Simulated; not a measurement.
System: Se, space group P6/mmm (No. 191).

Starting cell:
```xyz
3
Lattice="6.5352 0.0000 0.0000 -3.2676 5.6597 0.0000 0.0000 0.0000 2.3820" Properties=species:S:1:pos:R:3 pbc="T T T"
Se    6.5352    0.0000    0.0000
Se    0.0000    3.7731    1.1910
Se    3.2676    1.8866    1.1910
```

How it was computed, with an electronic-structure code: plane-wave DFT, scalar-relativistic PAW made under PBE with cores redone for the functional, no dispersion; the given relaxed cell is scaled uniformly, energy at zero smearing counts from the unscaled cell, pressure at the given Fermi-Dirac smearing is positive in compression. Level: r2SCAN, no spin polarisation.

- wave cutoff: 500 eV
- smearing width: 0.1 eV
- k mesh: 7×7×15

V(given) is 29.37 Å³/atom.

Predict the energy change per atom and pressure against V/V(given). The V/V(given) takes the values 0.88, 0.92, 0.96, 1.00, 1.04, 1.08, 1.12.

A third-order Birch–Murnaghan fit gives V0 = 30.02 Å³/atom, B0 = 38.9 GPa. The energy change per atom is 80.90 meV at V/V(given) 0.88 and 28.15 meV at 1.12; the lowest computed point is at V/V(given) 1.04 (−0.86 meV), and no other minimum shows. The pressure falls from 7.22 GPa at V/V(given) 0.88 to −3.24 GPa at 1.12, and changes sign near 1.02.

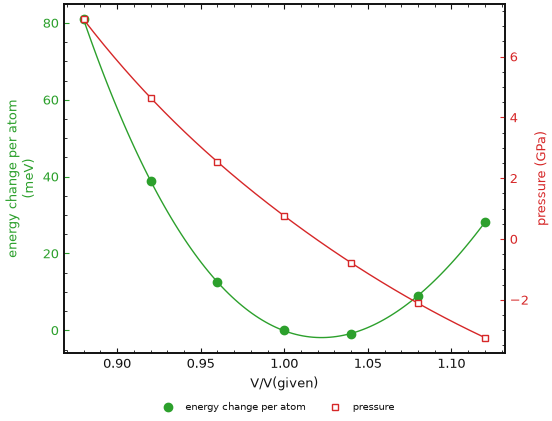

Run times: 7 timed runs behind this (r2SCAN equation of state; inputs of 3 atoms) needed 25 to 32 s of wall time each (median 28 s), on one thread of Intel Xeon Platinum 8259CL (Skylake/Cascade Lake). Launch command: `dft run input.yaml --threads 1 --pin off --max-ram 3584MiB --backend cpu --events-out ev --progress --plain --runs-dir out`. The hosts were shared, so the times are rough. The program was a development build.
